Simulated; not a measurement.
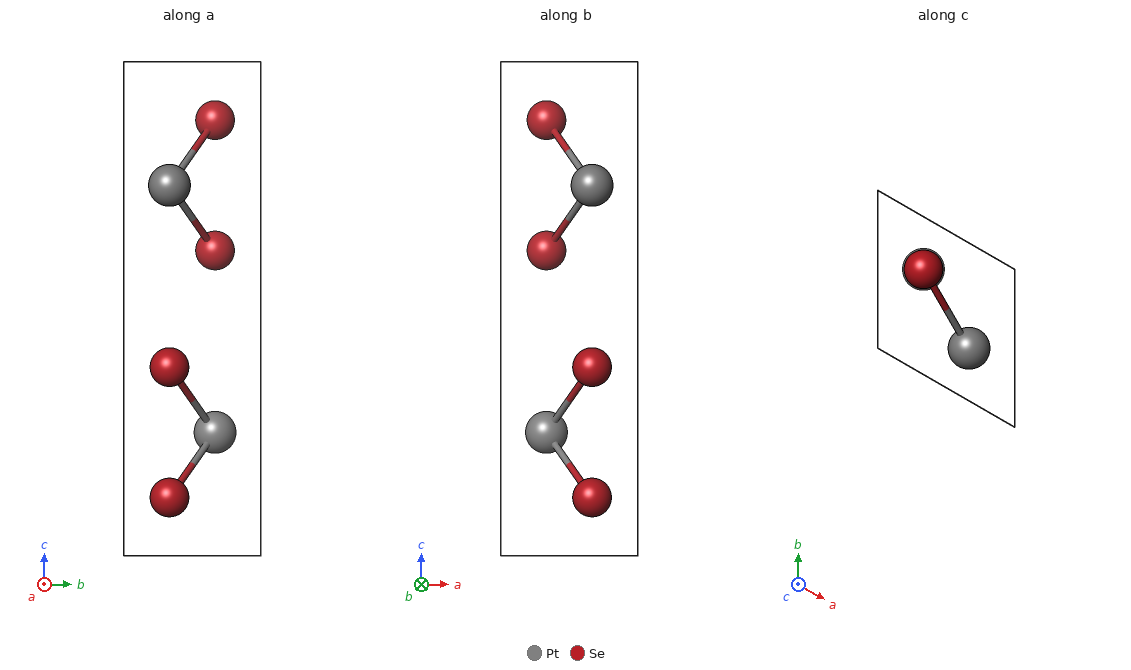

Shown here is a ball-and-stick view of the crystal, taken along the a axis, along the b axis and along the c axis. Thin lines show the conventional unit cell, with boundary atoms drawn in all their periodic places.

Lattice parameters: a = 3.5965 Å, b = 3.5965 Å, c = 11.2548 Å, α = 90.000°, β = 90.000°, γ = 120.000°.

Q: Turn the picture into a CIF in P1 with every atom of the cell, with free fractional coordinates to two decimals.

A:
```cif
data_structure
_symmetry_space_group_name_H-M 'P 1'
_symmetry_Int_Tables_number 1
_cell_length_a 3.5965
_cell_length_b 3.5965
_cell_length_c 11.2548
_cell_angle_alpha 90.000
_cell_angle_beta 90.000
_cell_angle_gamma 120.000
_cell_volume 126.08
loop_
_atom_site_label
_atom_site_type_symbol
_atom_site_fract_x
_atom_site_fract_y
_atom_site_fract_z
_atom_site_occupancy
Pt1 Pt 0.3333 0.6667 0.25 1
Pt2 Pt 0.6667 0.3333 0.75 1
Se1 Se 0.6667 0.3333 0.38 1
Se2 Se 0.6667 0.3333 0.12 1
Se3 Se 0.3333 0.6667 0.88 1
Se4 Se 0.3333 0.6667 0.62 1
```

It derives from a structure type filled with these elements by a generator (whether the compound takes this form wasn't checked). Earlier steps of the study may have refined or changed the cell and positions. A calculation with the program used it as input.

Timing: a run of the PBE band structure behind this (6 atoms in its input) took 8.8 s on 2 threads of AMD EPYC 7R13 (Zen 3), with a peak memory of 0.8 GiB. Launch command: `dft run input.yaml --threads 2 --pin off --max-ram 20275MiB --backend cpu --events-out ev --progress --plain --runs-dir out`. The host was shared, and the program was a development build.
